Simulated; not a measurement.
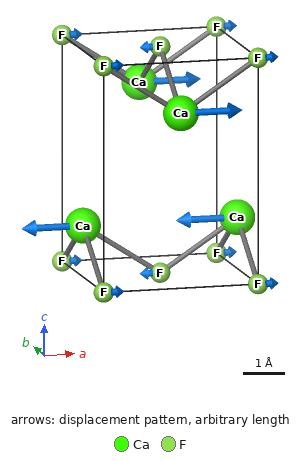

The lowest optical mode of a crystal of CaF (a generated structure), space group P4/nmm (No. 129), at the zone centre. Displacements are drawn as blue arrows; their common scale and sign are arbitrary. A ball-and-stick model of the cell of the calculation, seen slightly off an axis.

The calculation used DFT PBE, scalar-relativistic, plane waves, PAW. Set-up: plane-wave cutoff 420 eV; k-point mesh 12 × 12 × 8; occupations fermi dirac; smearing width 0.15 eV; no spin polarisation.

The frequencies depend somewhat on the k-mesh and the smearing.

Q: Is this crystal at a minimum with respect to the drawn distortion?

A: Yes: this softest mode has a real frequency, and so have all others here. That speaks for this wave vector alone: the rest of the zone isn't judged here. This is the E_g mode (doubly degenerate; one member of the set is drawn) at 153 cm⁻¹, the lowest optical level, Raman-active by symmetry. All motion is along a; atoms of one kind move against one another, with no net shift of any sublattice; the kinetic energy is shared as Ca 97 %, F 3 %.

Timing: the PBE phonon run behind this took 4.8 min of wall time on one thread of AMD EPYC 9R14 (Zen 4), with a peak memory of 1.5 GiB. Command: `dft run input.yaml --threads 1 --pin off --max-ram 2560MiB --backend cpu --events-out ev --progress --plain --runs-dir out`. The host was shared with other jobs. The program was a development build.
